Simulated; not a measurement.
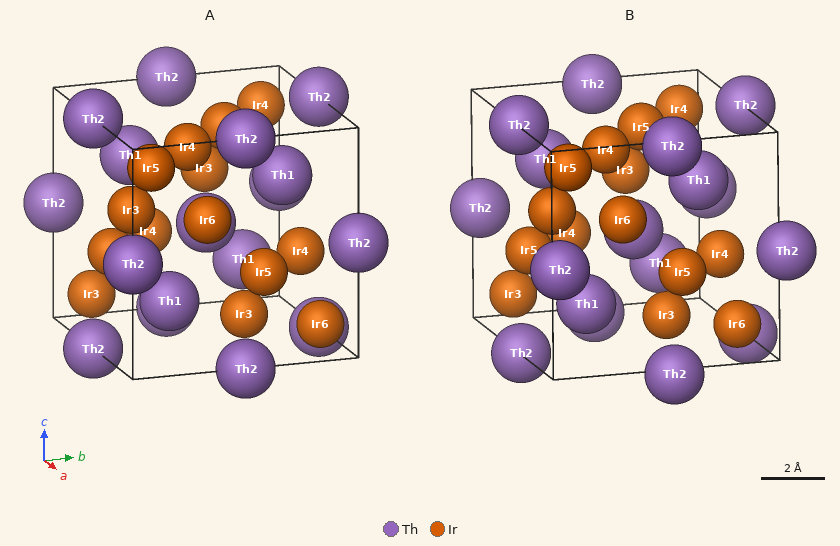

Two geometries of crystalline ThIr2 (built on the MgCu2 type): one is the relaxed structure, the other was perturbed away from it. Style: spheres-only. Shown: the conventional cell (4 times the calculation's cell), slightly off an axis. Lengths and directions refer to the drawn axes.

Method: DFT PBE, scalar-relativistic, plane waves, PAW. (plane-wave cutoff 420 eV; k-point mesh 8 × 8 × 8; occupations gaussian; smearing width 0.05 eV; no spin polarisation)

Question: Which one is perturbed?

Answer: Structure B is the perturbed one. The cell is strained by +0.9 % along [1 2 −1], −0.5 % along [3 −1 0], −1.3 % roughly along [0 1 2] (volume −1.0 %) and atoms are displaced by up to 0.29 Å (root mean square over those that move 0.18 Å) relative to the cell: Ir5 0.21 Å roughly along [1 −1 1], Th2 0.29 Å along [1 3 −2]. No relaxation follows. Energy change: +147 meV per atom. The pressure goes from 0.0 to 6.8 GPa. The principal stresses (compression positive) are 9.5 GPa along [1 2 2], 8.0 GPa along [2 −1 0], 2.9 GPa along [1 2 −3]. The largest force is 2.9 eV/Å, on Ir5, roughly along [−2 2 −1]. The forces mostly point back along the displacements (cosine −0.86). Some distances before and after: Th–Th 3.338 → 3.072 to 3.697 Å, Ir–Th 3.195 → 2.932 to 3.442 Å, Ir–Ir 2.725 → 2.494 to 2.944 Å. The space group (tolerance 0.01 Å) goes from Fd-3m (No. 227) to P1 (No. 1).

Of two timed runs behind this (PBE single point; inputs of 6 atoms), the shorter took 3.6 s of wall time and the longer 48 s, on 4 threads of Arm Neoverse V1. Launch command: `dft run input.yaml --threads 4 --pin off --max-ram 8192MiB --backend cpu --events-out ev --progress --plain --runs-dir out`. The hosts were shared, so the times are rough. The program was a development build.
